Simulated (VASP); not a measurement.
System: simple cubic Al, space group Pm-3m, 1 atom in the cell. The cell is scaled at fixed shape and fractional positions; at the middle volume, cubic a = 2.722 Å. Computed with VASP 6.6.1: PBE, VASP PAW PBE potentials, release 64 (Al), no spin polarisation, no spin-orbit coupling, 10×10×10 k mesh, 520 eV cutoff, Fermi-Dirac smearing of 0.05 eV.

It is a metal. At 20.16 Å³/atom some levels near the Fermi level are R triple above at +2.85 eV, M single above at +2.19 eV and Γ band bottom at −9.56 eV (named by k point, degeneracy and side).

Question: How does each level move against the Fermi level from 18.95 Å³/atom to 21.37 Å³/atom?

Answer: R triple above goes from +3.04 to +2.67 eV, M single above goes from +2.04 to +2.30 eV and Γ band bottom goes from −9.94 to −9.24 eV. The Fermi level lies 9.94 eV above the band bottom at the smallest volume and 9.24 eV at the largest, a power law of about V^−0.61; free electrons give V^−0.67, and a width of 10.2 eV for 3 electrons an atom at the middle volume, against 9.6 eV here.

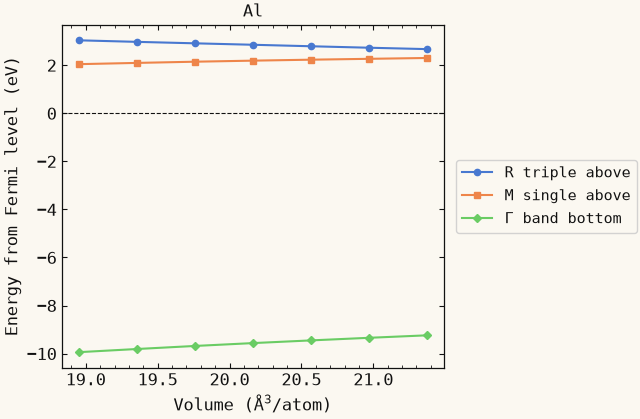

Levels at named k points against volume, from the Fermi level of each run. Each is named by its point, its degeneracy (spin aside) and its side of the Fermi level at the middle volume, where it is the nearest level on that side; the band bottom is the lowest valence level above the core-like shells.

| volume | R triple above (eV) | M single above (eV) | Γ band bottom (eV) |
| --- | --- | --- | --- |
| 18.95 Å³/atom | 3.04 | 2.04 | −9.94 |
| 19.36 Å³/atom | 2.97 | 2.10 | −9.81 |
| 19.76 Å³/atom | 2.91 | 2.15 | −9.68 |
| 20.16 Å³/atom | 2.85 | 2.19 | −9.56 |
| 20.57 Å³/atom | 2.79 | 2.23 | −9.45 |
| 20.97 Å³/atom | 2.73 | 2.27 | −9.34 |
| 21.37 Å³/atom | 2.67 | 2.30 | −9.24 |

The cell was built by a generator and needn't be a form met in nature. The Fermi level is that of this mesh and smearing. The pressure runs from 4 to −3 GPa along the series.

Wall time of the runs: PBE equation of state (6 runs), 2.5 to 2.8 s each on one MPI rank of Intel Xeon 6975P-C (Granite Rapids); PBE single point, 7.7 s on one MPI rank of Intel Xeon Platinum 8259CL (Skylake/Cascade Lake). Launch command: `mpirun -np 1 vasp_std > vasp.out`. This isn't a like-for-like benchmark. The hosts were shared with other jobs.
